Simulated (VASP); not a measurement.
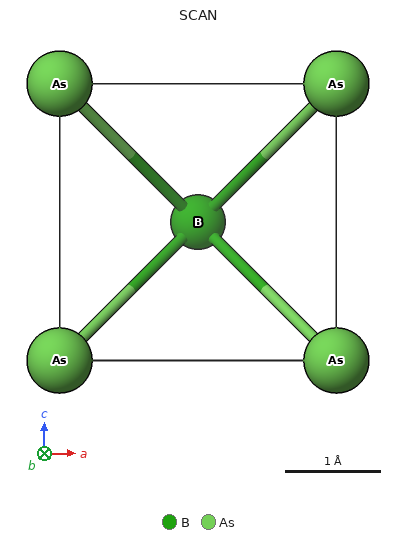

A crystal of BAs (a generated structure, set up in Pm-3m), relaxed (cell and atoms) with several functionals. The picture shows the result with SCAN. Style: ball-and-stick. Shown: the cell of the calculation, along the b axis.

Computed with VASP 6.6.1: VASP PAW PBE potentials, recommended; VASP PAW LDA potentials, recommended (each functional with its own set). Set-up: plane-wave cutoff 600 eV; k-point mesh 9 × 9 × 9; occupations fermi-dirac; smearing width 0.05 eV; no spin polarisation.

```csv
functional,volume (Å³/atom),a (Å)
SCAN,12.377,2.914
BLYP,14.173,3.049
PBE,12.705,2.940
rev-vdW-DF2,?,?
optB88-vdW,13.300,2.985
revPBE,12.861,2.952
RPBE,12.915,2.956
LDA,12.026,2.887
PW91,12.856,2.952
PBEsol,12.233,2.903
AM05,12.034,2.887
```

Q: Estimate the missing row from the others, and compare with the calculation.

A: With rev-vdW-DF2 the volume falls between PBE (12.705) and PW91 (12.856). The calculation gives 12.819 Å³/atom (a = 2.949 Å). Left out of the table: r2SCAN, vdW-DF-cx, which met the thresholds at the start cell and never moved. In order of volume: LDA < AM05 < PBEsol < SCAN < PBE < rev-vdW-DF2 < PW91 ≈ revPBE < RPBE < optB88-vdW < BLYP; the spread is 17.9 %.

Cost: 10 timed runs behind this (inputs of 2 atoms) took 9.6 to 49 s of wall time each (median 13 s), on one MPI rank of Intel Xeon Platinum 8488C (Sapphire Rapids). Of these: PBE cell relaxation, 9.6 s; PW91 cell relaxation, 12 s; BLYP cell relaxation, 22 s; SCAN cell relaxation, 49 s. Each time covers all that its run computed. The hosts were shared, so the times are rough.
